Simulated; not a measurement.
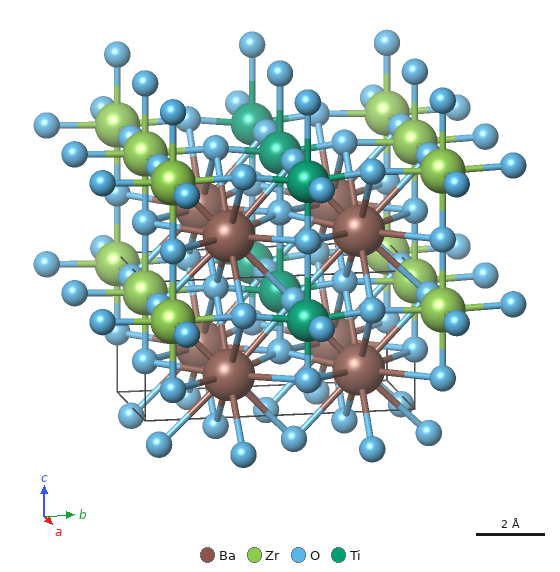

This is the input geometry for a relaxation of crystalline Ba2ZrTiO6 (built on the tetragonal perovskite B host type). The picture is a ball-and-stick view of the cell of the calculation, repeated 2 × 1 × 2 with one cell outlined, seen slightly off an axis.

These are results of an electronic-structure code, DFT, PBEsol, plane waves, PAW, not measurements.

Input
```yaml
crystal:
  lattice:
    - [4.1369581659, 0.0, 0.0]
    - [0.0, 8.1737656002, 0.0]
    - [0.0, 0.0, 4.2178853642]
  atoms:
    - { symbol: Ba, position: [0.5, 0.2590424614, 0.4131052586] }
    - { symbol: Zr, position: [0.0, 0.0, 0.9241499552] }
    - { symbol: O, position: [0.5, 0.0, 0.9329585994] }
    - { symbol: O, position: [0.0, 0.2613015374, 0.9419741135] }
    - { symbol: O, position: [0.0, 0.0, 0.4308497796] }
    - { symbol: Ba, position: [0.5, 0.7409575386, 0.4131052586] }
    - { symbol: Ti, position: [0.0, 0.5, 0.8892660104] }
    - { symbol: O, position: [0.5, 0.5, 0.9325898216] }
    - { symbol: O, position: [0.0, 0.7386984626, 0.9419741135] }
    - { symbol: O, position: [0.0, 0.5, 0.4600331097] }
kpoints:
  mp_grid: { grid: [6, 4, 6] }
hamiltonian:
  xc: pbesol
scf:
  occupations: { method: fermi_dirac, width: 0.02 }
relax:
  f_tol: 0.005
  cell: {}
```

Run as
```bash
dft run input.yaml --threads 2 --pin off --max-ram 29491MiB --backend cpu --events-out ev --progress --plain --runs-dir out
```

> Predict the outcome.

Over 8 accepted moves (10 points after the start) the energy falls by 9.1 meV per atom. The largest force component goes from 0.13 to 0.0035 eV/Å. Pressure: −5.38 GPa at the start and 0.00 GPa at the end. At 2 points the geometry stayed and the basis and grid were re-selected for the new cell (energy shift of 1.5 meV per atom at most each time). O10 moves most relative to the cell: 0.024 Å along −c. By element the largest moves are O 0.024 Å, Ti 0.014 Å, Ba 0.010 Å, Zr 0.005 Å. The drawn cell changes as follows: a 4.137 → 4.091 Å (−1.1 %), b 8.174 → 8.085 Å (−1.1 %), c 4.218 → 4.149 Å (−1.6 %); the volume changes by −3.8 %. Among the contacts that change: Ti7–O10 2.407 → 2.330 Å, Ba1–O8 2.946 → 2.893 Å, Ba1–Ti7 3.611 → 3.560 Å, Ba1–O3 3.048 → 2.997 Å. The space group stays Pmm2 (No. 25). Cost: 2 min on 2 threads of AMD EPYC 7R13 Processor (Zen 3) (shared host), peak memory 0.74 GiB.

Final geometry:

```
CELL_PARAMETERS angstrom
4.09112 0.00000 0.00000
0.00000 8.08506 0.00000
0.00000 0.00000 4.14907
ATOMIC_POSITIONS crystal
Ba 0.50000 0.25932 0.41552
Zr 0.00000 0.00000 0.92542
O 0.50000 0.00000 0.93182
O 0.00000 0.26148 0.94170
O 0.00000 0.00000 0.42995
Ba 0.50000 0.74068 0.41552
Ti 0.00000 0.50000 0.89273
O 0.50000 0.50000 0.93133
O 0.00000 0.73852 0.94170
O 0.00000 0.50000 0.45431
```

After the run, drawn alike:

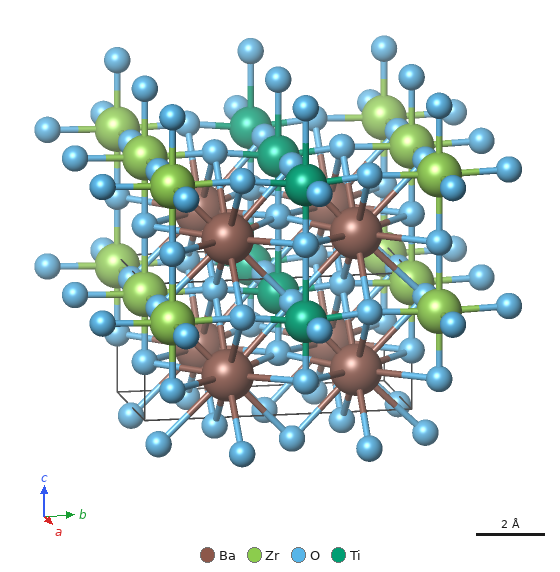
